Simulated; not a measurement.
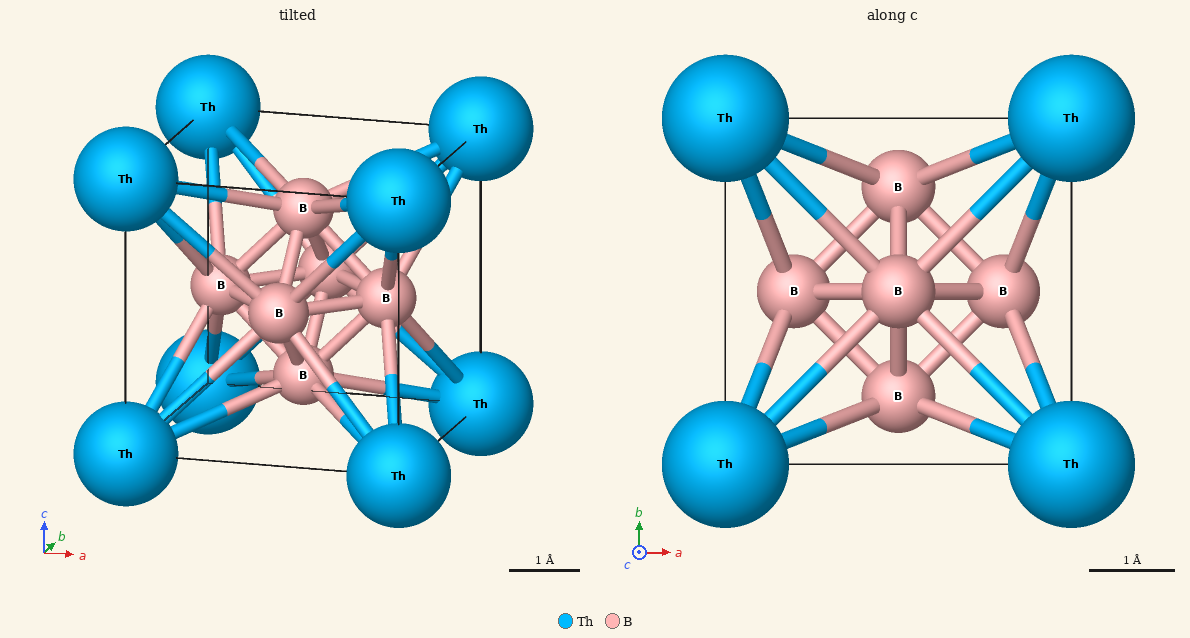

An orthographic ball-and-stick view of the structure, slightly off an axis and along the c axis. One conventional unit cell is outlined, and atoms on its boundary appear in each equivalent place.

ThB6, CaB₆ type, space group Pm-3m (No. 221), a = 4.109 Å, b = 4.109 Å, c = 4.109 Å, α = 90.00°, β = 90.00°, γ = 90.00°. The structure was taken from a structure type known for this compound. Earlier steps of the study may have refined or changed the cell and positions. It was the input of a calculation with the program.

This one geometry was computed with an electronic-structure code (DFT, plane waves, PAW) at five levels of theory: PBEsol, r2SCAN, PBE with spin-orbit coupling, LDA and PBE.

Q: Which level gives the highest pressure at this volume, and what does that say about its equilibrium volume?

A: Highest: r2SCAN (-0.2 GPa), PBE with spin-orbit coupling (0.0 GPa) and PBE (0.0 GPa), which points to the largest equilibrium volume. Lowest, with the smallest volume: LDA (-7.8 GPa). Levels within 0.5 GPa of each other can't be told apart.

Q: How does the band gap change with the level of theory?

A: All levels give a metal.

Q: Collect the results in a table.

A:
| level | cutoff (eV) | k-mesh of the run's cell | gap (eV) | pressure (GPa) |
| --- | --- | --- | --- | --- |
| PBEsol | 420 | 8×8×8 | metal | -3.5 |
| r2SCAN | 500 | 8×8×8 | metal | -0.2 |
| PBE with spin-orbit coupling | 420 | 8×8×8 | metal | 0.0 |
| LDA | 420 | 8×8×8 | metal | -7.8 |
| PBE | 420 | 8×8×8 | metal | 0.0 |

Gaps are taken on the k-mesh, the band path or extra points of each run.

Wall-clock times with 7 atoms in the input: LDA single point, 1.5 s; PBEsol single point, 1.6 s; r2SCAN single point, 3.3 s; PBE single point with spin-orbit coupling, 14 s; PBE single point, 16 s. They ran on 4 threads of Arm Neoverse V1. Launch command: `dft run input.yaml --threads 4 --pin off --max-ram 8192MiB --backend cpu --events-out ev --progress --plain --runs-dir out`. Each time covers all that its run computed. The hosts were shared, so the times are rough. The program was a development build.
